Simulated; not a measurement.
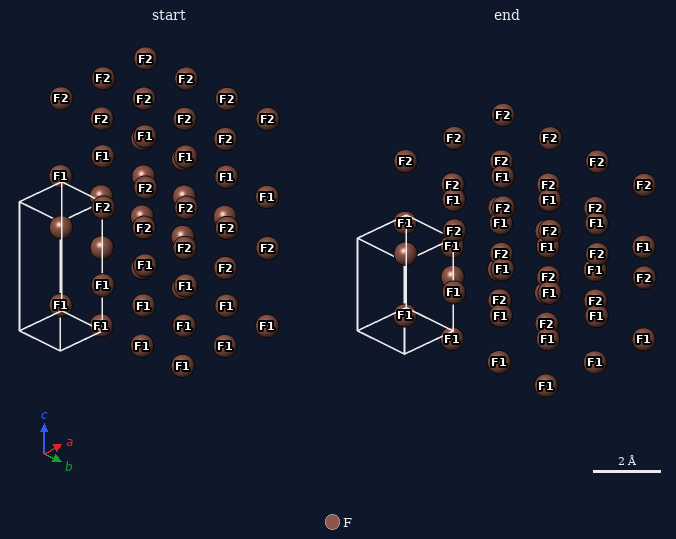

The structure of solid F (a generated structure, set up in P6_3/mmc) before (left) and after (right) a relaxation, at one scale.

A ball-and-stick model of the cell of the calculation, repeated 3 × 4 × 2 with one cell outlined, seen from a free direction.

Case: cell and atoms relaxed from a first guess.

All numbers below come from DFT, PBE, PAW with the program's default frozen-core files, scalar-relativistic. Settings: plane-wave cutoff 420 eV; k-point mesh 19 × 19 × 10; occupations fermi dirac; smearing width 0.08 eV; no spin polarisation; cell and atoms relaxed; force threshold 0.005 eV/Å; at most 80 steps.

### What changed between the two?

No atom moves by more than 0.005 Å relative to the cell. Cell: a = b 2.512 → 2.903 Å (+15.6 %), c 4.070 → 2.921 Å (−28.2 %). Volume −4.2 %. The space group stays P6_3/mmc (No. 194). Over 16 accepted moves (21 points after the start) the energy falls by 0.411 eV per cell of the calculation. All forces vanish by symmetry, so only the cell relaxes. Pressure: −2.85 GPa at the start and 0.01 GPa at the end. At 5 points the geometry stayed and the basis and grid were re-selected for the new cell (energy shift of 47.2 meV per cell of the calculation at most each time).

Time and hardware: the run behind this (2 atoms in its input) took 60 s (wall time) on one thread (processor not recorded). The program was a development build.
